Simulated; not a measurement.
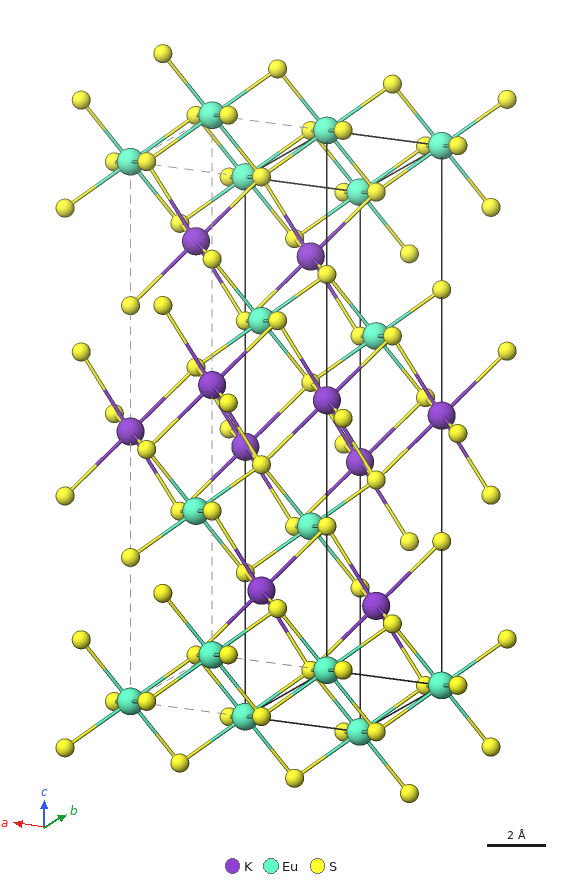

Drawn in the ball-and-stick manner and seen from a general direction. Solid lines give the conventional unit cell, repeated here 2×1×1 times. A few atoms beyond the faces are included.

The composition is KEuS2.

**To which structure type does it belong?**

Α-NaFeO₂ type.

**How many neighbours does Eu have, and of what kind?**

Six S in an octahedral arrangement at about 2.8 Å.

**Is the bonded network molecular, chain-like, layered or three-dimensional?**

With all bonds counted the structure is a three-dimensional framework. Leaving out the bonds to K, what remains is EuS2 layers parallel to (001).

Starting structure: a structure type known for this compound. Earlier steps of the study, as a rule a relaxation of our own, may have changed the cell and positions, so they can lie some per cent off the listed ones. The program was used for an electronic-structure calculation on it.

Cost: the PBE+U single point behind this (4 atoms in its input) took 4.5 s of wall time on 2 threads of Intel Xeon 6975P-C (Granite Rapids), with a peak memory of 0.61 GiB. The host was shared with other jobs. The program was a development build.
